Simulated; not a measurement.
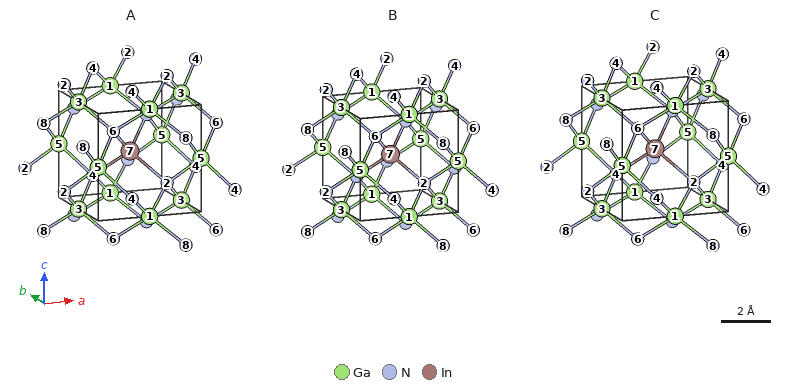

3 geometries from one relaxation of a crystal of InGa3N4 (a generated structure, set up in P-43m), in shuffled order. The picture is a ball-and-stick view of the cell of the calculation, seen slightly off an axis.

Method: DFT, PBE, plane waves, PAW. Set-up: plane-wave cutoff 420 eV; k-point mesh 6 × 6 × 6; occupations fermi dirac; smearing width 0.02 eV; no spin polarisation; cell and atoms relaxed; force threshold 0.005 eV/Å.

Q: Put them in the order of the run, from the start to the converged end.

A: B, A, C. They are steps 0, 1, 8, at +578 meV per atom, +76.8 meV per atom relative to the last. Over 6 accepted moves (8 points after the start) the energy falls by 578 meV per atom. The largest force component goes from 3 to 0.00068 eV/Å. The pressure goes from 69.19 to 0.00 GPa. At 2 points the geometry stayed and the basis and grid were re-selected for the new cell (energy shift of 22.0 meV per atom at most each time). The largest moves relative to the cell, 0.11 Å, are those of N2, N4, N6 and N8. N8 goes along [1 1 1]. Ga and In stay in place. Cell: a = b = c 4.315 → 4.673 Å (+8.3 %). Volume +27.0 %. Some distances before and after: In7–N8 1.869 → 2.138 Å, Ga1–N2 1.869 → 1.988 Å. Among the angles between lasting bonds that change: N2–Ga3–N6 109.5° → 103.2°, N2–Ga3–N4 109.5° → 112.7°, Ga1–N8–In7 109.5° → 106.4°. The space group stays P-43m (No. 215). Cost: 9.2 s on 4 threads of Intel(R) Xeon(R) 6975P-C (Granite Rapids), on a shared host, peak memory 0.48 GiB.
